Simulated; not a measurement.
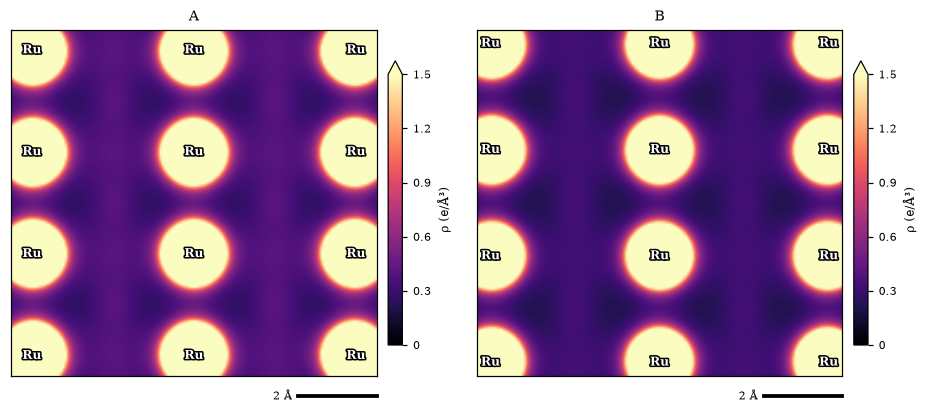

Ru. The valence charge density (pseudo) of two cells that differ in size, on the (100) plane of each (indices in the axes of the calculation cell), at one length scale and on one colour scale; one has 12.6 and the other 14.3 Å³ an atom.

Method: DFT, RPBE, plane waves (420 eV) with PAW, scalar-relativistic.

In a PAW calculation such maps are meaningful between the atoms, not at the nuclei.

The larger cell:

```
CELL_PARAMETERS angstrom
4.29011 0.00000 0.00000
-2.14505 3.71534 0.00000
0.00000 0.00000 2.69777
ATOMIC_POSITIONS crystal
Ru 0.00000 0.00000 0.00000
Ru 0.33333 0.66667 0.50000
Ru 0.66667 0.33333 0.50000
```

The smaller cell: a = 4.111 Å, b = 4.111 Å, c = 2.585 Å, α = 90.00°, β = 90.00°, γ = 120.00°.

**Which panel shows the smaller cell, and what does the compression change?**

Panel A is the smaller cell, by 12 % in volume. From the larger cell to the smaller, one Ru–Ru contact goes from 2.70 to 2.59 Å, and the density at its midpoint from 0.37 to 0.46 e/Å³; the pressure goes from 0.0 to 48 GPa.

Cost: of two timed runs behind this (RPBE equation of state; inputs of 3 atoms), the shorter took 3.8 s of wall time and the longer 4.5 s, on 2 threads (processor not recorded). The program was a development build.
